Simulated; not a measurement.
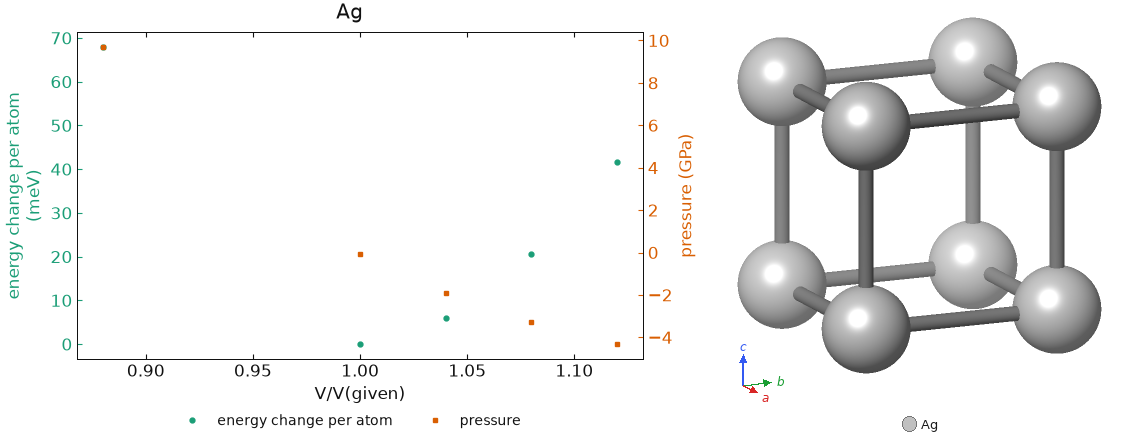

Plotted: energy change per atom and pressure against V/V(given) for Ag, space group Pm-3m (No. 221). The conventional cell is drawn beside the plot.

Structure:
```yaml
crystal:
  lattice:
    - [2.80030, 0.00000, 0.00000]
    - [0.00000, 2.80030, 0.00000]
    - [0.00000, 0.00000, 2.80030]
  atoms:
    - { symbol: Ag, position: [0.00000, 0.00000, 0.00000] }
```

Computed with an electronic-structure code: plane-wave DFT, scalar-relativistic PAW made under PBE with cores redone for the functional, no dispersion; the given relaxed cell is scaled uniformly, energy at zero smearing counts from the unscaled cell, pressure at the given Fermi-Dirac smearing is positive in compression. Level: RPBE, no spin polarisation.

wave cutoff 420 eV; smearing width 0.1 eV; k mesh 13×13×13.

V(given) is 21.96 Å³/atom.

The points at V/V(given) 0.92 and 0.96 are left out of the plot. What values does the calculation give there?

| V/V(given) | energy change per atom (meV) | pressure (GPa) |
| --- | --- | --- |
| 0.92 | 26.78 | 5.51 |
| 0.96 | 5.75 | 2.33 |

Cost: 7 timed runs behind this (RPBE equation of state) took 0.83 to 1.1 s of wall time each (median 0.84 s), on 2 threads of Arm Neoverse V1. The hosts were shared with other jobs. The program was a development build.
